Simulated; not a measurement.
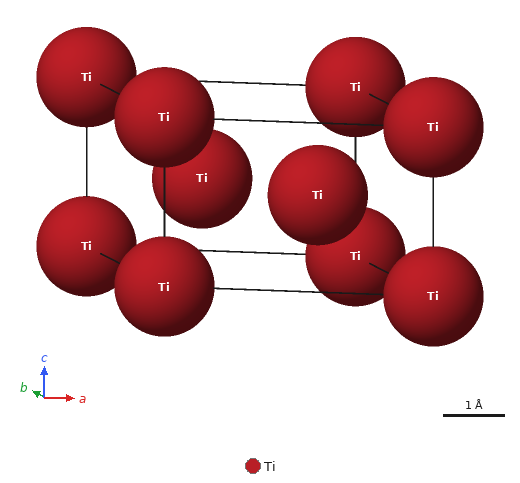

The structure (spheres-only view of the cell of the calculation, seen slightly off an axis).

Band-structure calculation, with input and output: Ti

System: Ti (3 atoms in the cell).
Method: DFT PBE, scalar-relativistic, plane waves, PAW, no spin polarisation.

The structure was made by a generator, so it may or may not be a known phase.

## What the program printed
```
scf.n_extra_bands = 7 over 18 filled bands (N_el = 36.0): the run solves 25 bands
Engine: dft, aarch64-unknown-linux-gnu
Pseudopotentials: kind: paw
Pseudopotential: Ti, paw, valence charge 12, recommended cutoff 420 eV (normal), Ti.paw
Functional definition: PBE
  parameter kappa = 0.804
  parameter beta = 0.06672455060314922
  exchange = pbe_x(kappa = kappa, mu = beta*pi^2/3)
  correlation = pbe_c(beta = beta)
Crystal: 3 atoms, lattice volume = 51.429 Å³
Basis set: ecut = 420 eV, 987 PW (Γ), exchange–correlation on 64×64×40 points (8 copies of the dense FFT grid, shifted against one another)
Bands: 25, of which v1, the nominal top of the filled ones, is band 18 counted from 1 (17 counted from 0)
Symmetry: 24 space group operations
Space group: P6/mmm (ITA 191), of the structure as read, at distance tolerance 3.7e-5 Å
k-points: 171 of 2304
Non-local potential: Ti, projectors of the file, l = 0: 3, l = 1: 2, l = 2: 3, l = 3: 1
PAW form: soft (Blöchl's): semilocal exchange-correlation on the pseudo side does not see the compensation charge
PAW one-centre angular grid: Ti, 590 points (default); XC on 64 Gauss nodes
Initial density: superposition of atomic densities (neutral atoms: chi_scale 0, normalization atom), corrected by the library's trained network
Initial wavefunctions: pseudopotential atomic-orbital guess
Functional: x = pbe(κ = 0.804, μ = 0.2195149727645171), c = pbe(β = 0.06672455060314922)
SCF iter   1: F=—  HF=-7499.036442 eV  |F-HF|=—  |Δ(HF+E_count)|=         —  Δρ=1.11e-2  dr2=8.65e-2  ethr=1.77e-3  ⟨swp⟩=3.9  Hψ=15676  notcnv=0
preconditioner: auto → none  [metal: Δε(μ)=0.021 eV  Ē_g=3.114 eV  σ=0.100 eV  W_gap=0.12  n_scr=8 (ndim 8)  ℏωp=17.9 eV  f_vac=0.000  D(μ)=2.51/eV (n_scr^D=26)  sad-step TF]
SCF iter   2: F=—  HF=-7499.028769 eV  |F-HF|=—  |Δ(HF+E_count)|=   7.67e-3  Δρ=7.51e-3  dr2=4.85e-2  ethr=2.40e-4  ⟨swp⟩=1.0  Hψ=5643  notcnv=0  defer=1
SCF iter   3: F=—  HF=-7499.024022 eV  |F-HF|=—  |Δ(HF+E_count)|=   4.75e-3  Δρ=9.98e-4  dr2=4.97e-4  ethr=1.35e-4  ⟨swp⟩=1.9  Hψ=4570  notcnv=0  defer=1
SCF iter   4: F=—  HF=-7499.023899 eV  |F-HF|=—  |Δ(HF+E_count)|=   1.23e-4  Δρ=2.98e-4  dr2=7.36e-5  ethr=1.38e-6  ⟨swp⟩=2.0  Hψ=6707  notcnv=0  defer=1
SCF iter   5: F=—  HF=-7499.023836 eV  |F-HF|=—  |Δ(HF+E_count)|=   6.30e-5  Δρ=6.48e-5  dr2=9.14e-7  ethr=2.04e-7  ⟨swp⟩=2.3  Hψ=6059  notcnv=0  defer=70
SCF iter   6: F=-7499.023836 eV  HF=-7499.023836 eV  |F-HF|=3.72e-8  |Δ(HF+E_count)|=   2.73e-7  Δρ=1.05e-5  dr2=5.22e-8  ethr=2.78e-10  ⟨swp⟩=9.8  Hψ=25230  notcnv=0
SCF 1 converged in 6 iterations: F = -7499.023836 eV  dr2 = 5.22e-8
  greatest PAW one-centre occupation: 0.999 electrons in one spin orbital (limit 2), on the Ti atom at site 0 (counted from 0), in its partial waves of l = 0
```

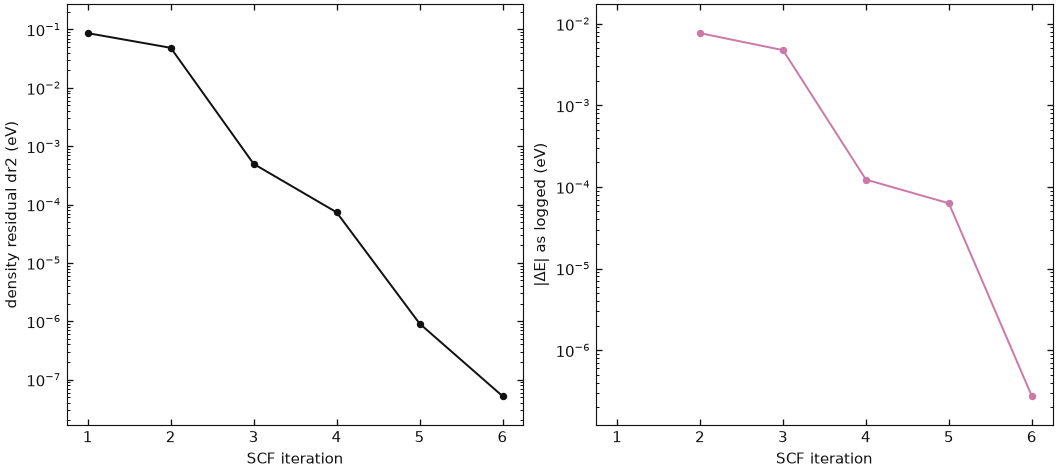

Convergence of the self-consistent field: density residual dr2 and size of the energy change against the SCF iteration. The residual falls at every step.

```
NSCF: frozen V_eff on 129 k-points
NSCF: frozen V_eff on 297 k-points
SCF converged after 6 iterations
Free energy (F): -7499.023836 eV
Harris-Foulkes:  -7499.023836 eV  (|F-HF|=3.72e-8)
Internal energy: -7499.009994 eV  (E = F + TS)
E sigma→0 (E₀):  -7499.016915 eV
Entropy (-TS):   -0.013843 eV (-4.614 meV/atom)
Fermi energy:    13.472619 eV
--- Per-component energies (eV) ---
  E_band       = -466.155060
  E_kinetic    = 817.979582
  E_local      = -2426.655965  (includes V_loc(G=0)·N_el)
  E_nonlocal   = 24.482136
  E_hartree    = 998.665029
  E_xc         = -292.679147
  E_vxc        = -366.195001  (∫ρ·V_xc dr)
  E_paw        = -3143.029903  (= ΣΔE_a)
  E_vpaw       = -513.101202  (= ΣTr[D̂ρ^β])
  E_aug_tail   = 0.000367  (compensation charges beyond the density's cutoff)
  E_ewald      = -3477.772092
  E_smearing   = -0.013843  (= −TS)
  E_closure    = 0.000000  (closes the sum)
  Σ components = -7499.023836   (vs F -7499.023836, Δ=0.00e0)
--- Forces (eV/Å), atoms counted from 1 ---
  atom   1  Ti     0.00000000     0.00000000     0.00000000
  atom   2  Ti     0.00000000     0.00000000     0.00000000
  atom   3  Ti    -0.00000000    -0.00000000     0.00000000
  max |Σ_I F_I| component: 4.22e-30 eV/Å
--- Stress (GPa, compression-positive) ---
        0.009116      -0.000000       0.000000
        0.000000       0.009116       0.000000
        0.000000       0.000000      -0.001204
  P = ⅓ Tr σ = 0.0057 GPa (0.057 kbar)
--- Band table (eV; the first three rows and the last of 171) ---
  k-point 0: bands = ["-43.3796", "-43.1154", "-42.9513", "-19.7070", "-19.7070", "-19.5966", "-19.5966", "-19.3215", "-19.1209", "-19.0387", "-19.0061", "-19.0061", "7.3896", "11.5316", "12.7597", "12.7597", "12.8520", "12.8520", "13.4473", "14.1504", "14.7623", "14.7623", "15.2846", "15.2846", "15.3871"]
  k-point 1: bands = ["-43.3771", "-43.1138", "-42.9493", "-19.7033", "-19.7033", "-19.5943", "-19.5943", "-19.3376", "-19.1403", "-19.0549", "-19.0063", "-19.0063", "7.4785", "11.6013", "12.7014", "12.7014", "12.8093", "12.8093", "13.5638", "14.2256", "14.7294", "14.7294", "15.2711", "15.2711", "15.4540"]
  k-point 2: bands = ["-43.3698", "-43.1091", "-42.9436", "-19.6928", "-19.6928", "-19.5876", "-19.5876", "-19.3831", "-19.1956", "-19.1010", "-19.0071", "-19.0071", "7.7397", "11.7941", "12.5375", "12.5375", "12.6903", "12.6903", "13.9064", "14.4495", "14.6743", "14.6743", "15.2237", "15.2237", "15.6088"]
  k-point 170: bands = ["-43.3115", "-42.9860", "-42.9860", "-19.8524", "-19.7065", "-19.7065", "-19.4727", "-19.4425", "-19.4425", "-19.2781", "-19.2781", "-18.9425", "10.8449", "12.0474", "12.0474", "12.3619", "12.3619", "12.5203", "14.1291", "14.1291", "14.2542", "14.2542", "15.5951", "16.2357", "16.7463"]
--- Löwdin populations: 3 sites ---
  site symbol       q [e]
     0     Ti     11.7412
     1     Ti     11.9226
     2     Ti     11.9226
  spilling = 0.011489 (of n_electrons = 36.000000)
--- Bader charges: 3 sites ---
  site symbol  charge [e]  shift [e]
     0     Ti      0.4936     0.0000
     1     Ti     -0.2468     0.0000
     2     Ti     -0.2468     0.0000
  estimated error of the sums over rays = 2.7e-4 e
```

## File populations.tsv
```
# site	symbol	l	j	q
# orbitals = lowdin
# n_electrons = 36.000000
# spilling = 0.011489
0	Ti	0_3S	-	1.928644
0	Ti	0_4S	-	0.923919
0	Ti	1_3P	-	5.991827
0	Ti	2_3D	-	2.896785
1	Ti	0_3S	-	1.917898
1	Ti	0_4S	-	0.906848
1	Ti	1_3P	-	5.983628
1	Ti	2_3D	-	3.114239
2	Ti	0_3S	-	1.917898
2	Ti	0_4S	-	0.906848
2	Ti	1_3P	-	5.983628
2	Ti	2_3D	-	3.114239
```

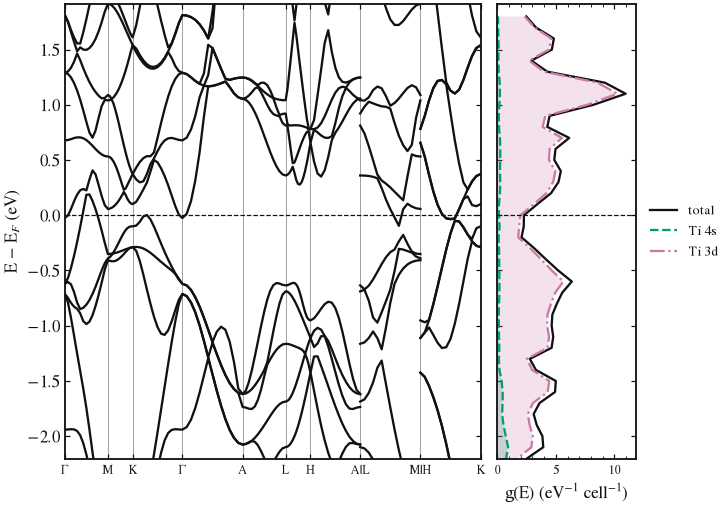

Band structure along Γ–M–K–Γ–A–L–H–A|L–M|H–K and density of states (projected on Löwdin-orthogonalised atomic shells), with energies from the Fermi level. Bands cross the Fermi level: a metal at this level of theory.

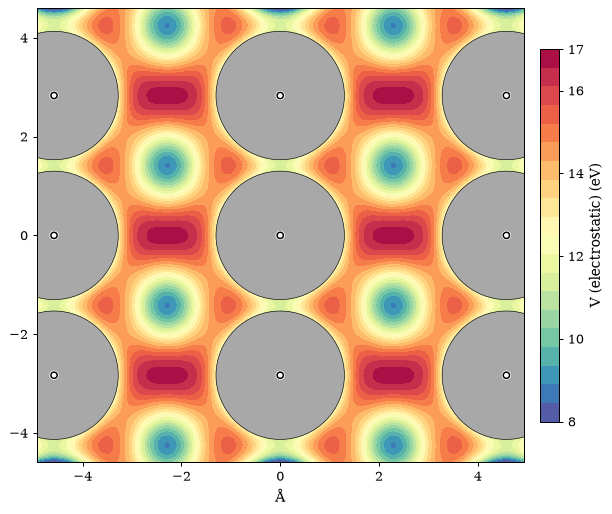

Electrostatic potential (local pseudopotential plus Hartree) felt by an electron on the (100) plane of the conventional cell. Circles mark the nuclei in the plane (Ti). Grey discs, where drawn, cover atomic cores. Outside the cores the potential energy rises away from the atoms and is highest about 1.9 Å from the nearest atoms; outside the discs it spans about 8 eV, and its zero is arbitrary. In a PAW calculation such maps are meaningful between the atoms, not at the nuclei.

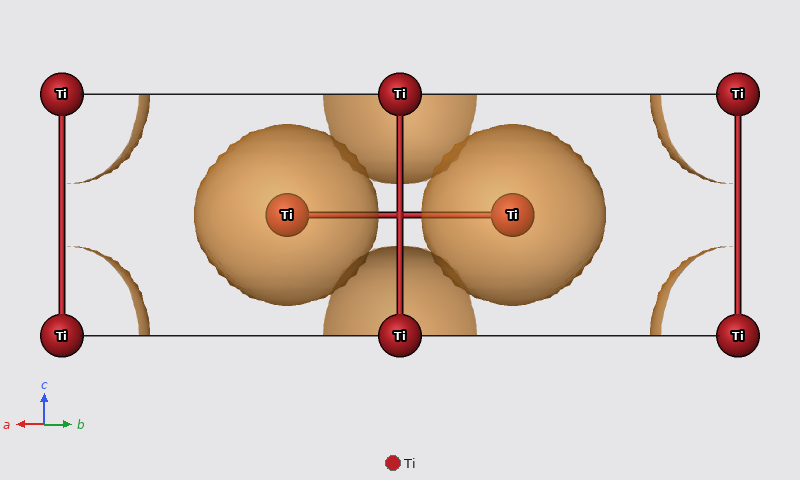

Isosurface of the valence electron density at 0.3 e/Å³ (orange), seen along [110]. Sticks mark near contacts. The outline is the cell set on symmetry axes. At this value the density breaks into separate islands; it holds about 80 % of the electrons treated as valence (semicore included). It is pinched off along the Ti–Ti (2.64 Å) and Ti–Ti (2.83 Å) contacts. On the grid the lowest density along these lines, outside the cores, is 0.21 e/Å³ (Ti–Ti, 2.64 Å) and 0.19 e/Å³ (Ti–Ti, 2.83 Å).

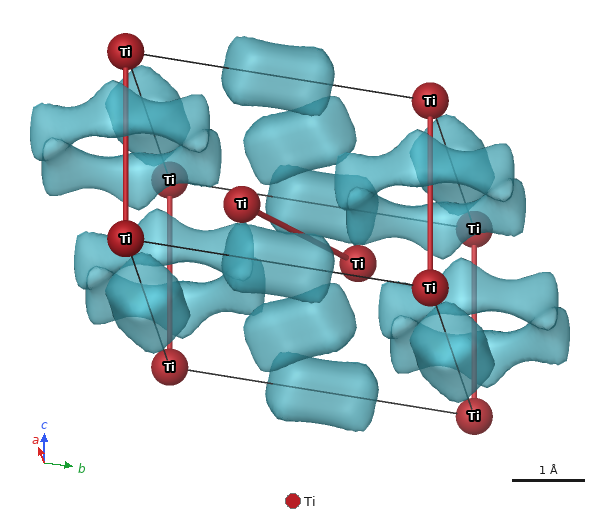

Isosurface of the electron localisation function at 0.55 (cyan), seen at an oblique angle. Only the valence region is drawn (cores and ρ < 0.01 e/Å³ removed). Sticks mark near contacts. The outline is the cell set on symmetry axes. Values along some short contacts: Ti–Ti (2.64 Å): the ELF is about 0.10 at the midpoint; no shared electron pair. Ti–Ti (2.83 Å): the ELF is about 0.15 at the midpoint; no shared electron pair.

This output came from the following input.

## Input file
```yaml
crystal:
  lattice:
    - [4.5794527347, 0.0, 0.0]
    - [-2.2897263674, 3.9659224037, 0.0]
    - [0.0, 0.0, 2.8317110162]
  atoms:
    - { symbol: Ti, position: [0.0, 0.0, 0.0] }
    - { symbol: Ti, position: [0.3333333333, 0.6666666667, 0.5] }
    - { symbol: Ti, position: [0.6666666667, 0.3333333333, 0.5] }
basis:
  ecutwfc: 420
kpoints:
  mp_grid: { grid: [12, 12, 16] }
  band_path:
    path:
      - [[0.0, 0.0, 0.0], [0.5, 0.0, 0.0], [0.33333333, 0.33333333, 0.0], [0.0, 0.0, 0.0], [0.0, 0.0, 0.5], [0.5, 0.0, 0.5], [0.33333333, 0.33333333, 0.5], [0.0, 0.0, 0.5]]
      - [[0.5, 0.0, 0.5], [0.5, 0.0, 0.0]]
      - [[0.33333333, 0.33333333, 0.5], [0.33333333, 0.33333333, 0.0]]
    npoints: 14
hamiltonian:
  xc: pbe
scf:
  occupations: { method: gaussian, width: 0.1 }
  n_extra_bands: 7
output:
  forces: true
  stress: true
  eigenvalues: true
  populations: true
  dos: { projected: true, de: 0.02, nscf_kmesh: { grid: [15, 15, 20] } }
  bader: true
  write_density: true
  write_potential: true
  elf: true
  volumetric_format: npy
```

Launched with:
```bash
dft run input.yaml --threads 1 --pin off --max-ram 2560MiB --backend cpu --events-out ev --progress --plain --runs-dir out
```

## Key numbers

| quantity | value |
| --- | --- |
| outcome | converged |
| space group (tolerance 0.01 Å) | P6/mmm (191) |
| electrons treated | 36 |
| free energy | −7499.0238 eV |
| Fermi energy | 13.473 eV |
| gap on the k-point mesh | none (metallic) |
| pressure | 0.01 GPa |
| largest force (length of the vector) | under 0.001 eV/Å |
| hardware | 1 thread of Arm Neoverse V2, 24 GiB of memory available, shared host |
| wall time | 32 s |
| peak memory | 0.49 GiB |
